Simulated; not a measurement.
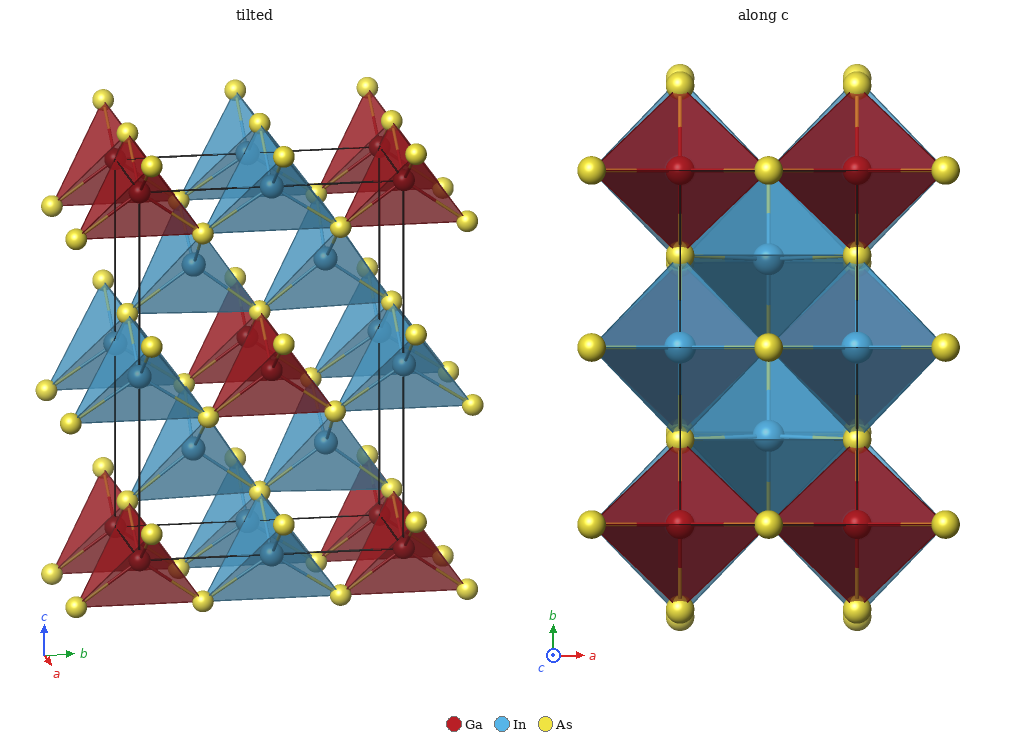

Shown here is a polyhedral view of the crystal, taken slightly off an axis and along the c axis. The conventional unit cell is drawn as a box. Some atoms of the next cells are drawn as well.

In3GaAs4, space group Amm2 (No. 38), a = 4.24 Å, b = 8.49 Å, c = 12.01 Å, α = 90.00°, β = 90.00°, γ = 90.00°.

Method used: unnamed code, difference of finished runs, DFT, r2SCAN, plane waves, PAW. It ran with a 500 eV plane-wave basis.

Question: How large a gap does the method give, if there is one?

Answer: A semiconductor at this level, with a gap of 0.05 eV.

The structure comes from a structure type filled with these elements by a generator (whether the compound takes this form wasn't checked). Earlier steps of the study, as a rule a relaxation of our own, may have changed the cell and positions, so they can lie some per cent off the listed ones. It was the input of a calculation with the program.
